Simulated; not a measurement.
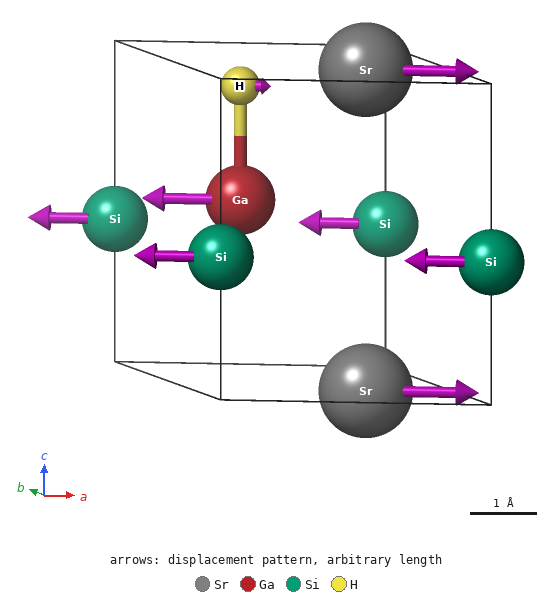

The lowest optical mode of solid SrGaSiH (a generated structure), space group P3m1 (No. 156), at the zone centre. The purple arrows give the relative displacements of the atoms. Style: ball-and-stick. Shown: the cell of the calculation, slightly off an axis. Only the shorter bonds are drawn.

Theory: DFT PBE, scalar-relativistic, plane waves, PAW.

Input file:
```yaml
crystal:
  lattice:
    - [4.1912693495, 0.0, 0.0]
    - [-2.0956346747, 3.6297457307, 0.0]
    - [0.0, 0.0, 4.9932819596]
  atoms:
    - { symbol: Sr, position: [0.6666666667, 0.3333333333, 0.9992633183] }
    - { symbol: Ga, position: [0.3333333333, 0.6666666667, 0.5490700657] }
    - { symbol: Si, position: [0.0, 0.0, 0.4445911407] }
    - { symbol: H, position: [0.3333333333, 0.6666666667, 0.9039754752] }
basis:
  ecutwfc: 420
kpoints:
  mp_grid: { grid: [12, 12, 8] }
hamiltonian:
  xc: pbe
scf:
  occupations: { method: fixed }
output:
  eigenvalues: true
phonons:
  method: dfpt
  dielectric: true
  rigid_motions: translations
  eigenvectors: true
  qmesh: [2, 2, 2]
  temperatures: { t_max: 1000, t_step: 100 }
  qpath:
    path:
      - [[0.0, 0.0, 0.0], [0.5, 0.0, 0.0], [0.33333333, 0.33333333, 0.0], [0.0, 0.0, 0.0], [0.0, 0.0, 0.5], [0.5, 0.0, 0.5], [0.33333333, 0.33333333, 0.5], [0.0, 0.0, 0.5]]
      - [[0.5, 0.0, 0.5], [0.5, 0.0, 0.0]]
      - [[0.33333333, 0.33333333, 0.5], [0.33333333, 0.33333333, 0.0]]
    npoints: 8
```

Run as
```bash
dft run input.yaml --threads 1 --pin off --max-ram 2560MiB --backend cpu --events-out ev --progress --plain --runs-dir out
```

Frequencies are those without the non-analytic (LO–TO) term.

Is the structure stable against all modes at this point?

Answer. Yes: this softest mode has a real frequency, and so have all others here. That speaks for this wave vector alone: the rest of the zone isn't judged here. This is the E mode (doubly degenerate; one member of the set is drawn) at 15.0 meV, the lowest optical level, infrared- and Raman-active by symmetry. The Sr and H sublattices move against the Ga and Si sublattices, along a; the kinetic energy is shared as Sr 52 %, Ga 37 %, Si 11 %. Its infrared intensity is 1.4 (D/Å)²/amu for the set.

Time and hardware: the PBE phonon run behind this took 42 min of wall time on one thread of Intel Xeon at 2.7 GHz, with a peak memory of 1.9 GiB. The host was shared, and the program was a development build.
